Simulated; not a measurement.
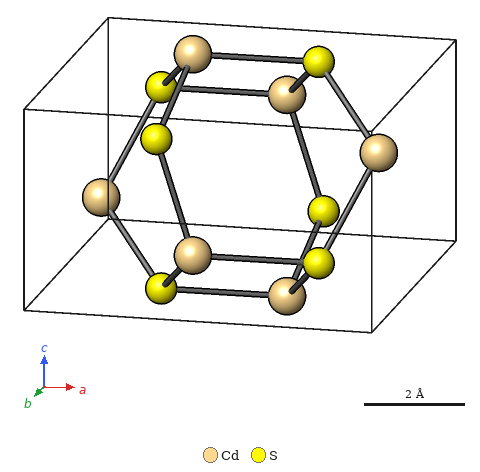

Phonons of solid CdS (a generated structure), space group P4₂/mnm (No. 136), at the zone centre. A ball-and-stick model of the cell of the calculation, seen from a free direction.

Theory: DFT PBE, scalar-relativistic, plane waves, PAW.

Input
```yaml
crystal:
  lattice:
    - [7.2124497672, 0.0, 0.0]
    - [0.0, 7.2124497672, 0.0]
    - [0.0, 0.0, 4.2077044161]
  atoms:
    - { symbol: Cd, position: [0.6786708492, 0.6786708492, 0.0] }
    - { symbol: Cd, position: [0.1786708492, 0.8213291508, 0.5] }
    - { symbol: Cd, position: [0.8213291508, 0.1786708492, 0.5] }
    - { symbol: Cd, position: [0.3213291508, 0.3213291508, 0.0] }
    - { symbol: S, position: [0.817719738, 0.817719738, 0.5] }
    - { symbol: S, position: [0.182280262, 0.182280262, 0.5] }
    - { symbol: S, position: [0.682280262, 0.317719738, 0.0] }
    - { symbol: S, position: [0.317719738, 0.682280262, 0.0] }
basis:
  ecutwfc: 420
kpoints:
  mp_grid: { grid: [4, 4, 6] }
hamiltonian:
  xc: pbe
scf:
  occupations: { method: fixed }
output:
  eigenvalues: true
phonons:
  method: dfpt
  dielectric: true
  rigid_motions: translations
  eigenvectors: true
  qmesh: [1, 1, 2]
  temperatures: { t_max: 1000, t_step: 100 }
  qpath:
    path:
      - [[0.0, 0.0, 0.0], [0.0, 0.5, 0.0], [0.5, 0.5, 0.0], [0.0, 0.0, 0.0], [0.0, 0.0, 0.5], [0.0, 0.5, 0.5], [0.5, 0.5, 0.5], [0.0, 0.0, 0.5]]
      - [[0.0, 0.5, 0.0], [0.0, 0.5, 0.5]]
      - [[0.5, 0.5, 0.0], [0.5, 0.5, 0.5]]
    npoints: 8
```

Command:
```bash
dft run input.yaml --threads 4 --pin off --max-ram 8192MiB --backend cpu --events-out ev --progress --plain --runs-dir out
```

Frequencies are those without the non-analytic (LO–TO) term.

Give the spectrum at this point.

The calculation's cell holds 8 atoms, so there are 21 optical modes, in 16 levels. The optical modes span 2B₁g + 2E_g + 2B₁u + 2A₂g + 2A₁g + 3E_u + 2B₂g + A₂u. No level is unstable.

| level | symmetry | frequency (cm⁻¹) | activity |
| --- | --- | --- | --- |
| 1 | B₁g | 23 | Raman-active |
| 2 | E_g | 41 | Raman-active |
| 3 | B₁u | 58 | silent |
| 4 | A₂g | 60 | silent |
| 5 | A₁g | 78 | Raman-active |
| 6 | E_u | 111 | infrared-active |
| 7 | B₂g | 149 | Raman-active |
| 8 | B₁g | 168 | Raman-active |
| 9 | E_u | 203 | infrared-active |
| 10 | A₂g | 235 | silent |
| 11 | A₂u | 240 | infrared-active |
| 12 | E_g | 248 | Raman-active |
| 13 | E_u | 255 | infrared-active |
| 14 | A₁g | 269 | Raman-active |
| 15 | B₁u | 270 | silent |
| 16 | B₂g | 297 | Raman-active |

The modes drawn as arrows (one member of each degenerate set), 6 of the levels:

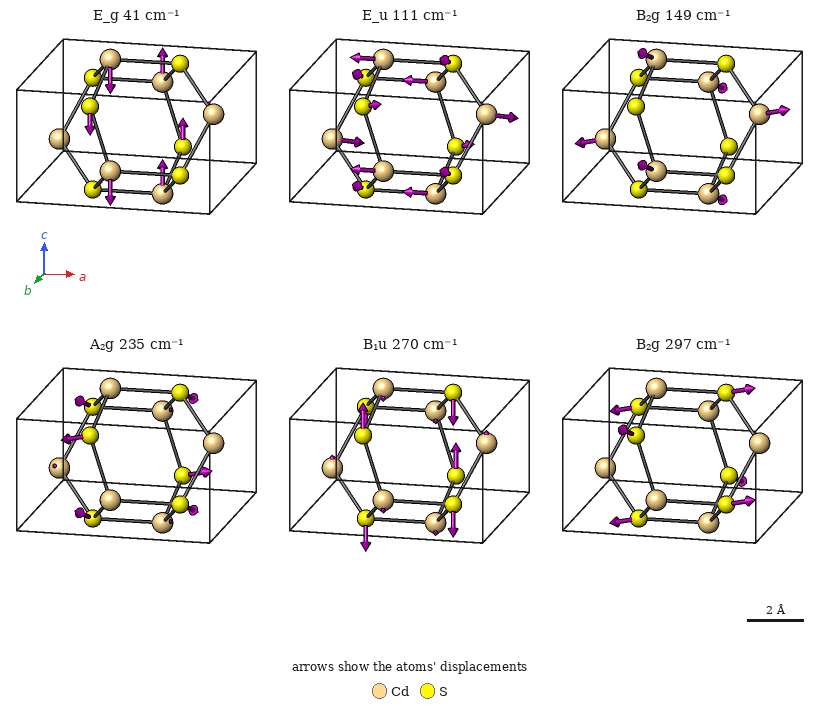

Timing: the PBE phonon run behind this needed 5.7 min (wall time) on 4 threads of Arm Neoverse V2, with a peak memory of 2.9 GiB. The host was shared, and the program was a development build.
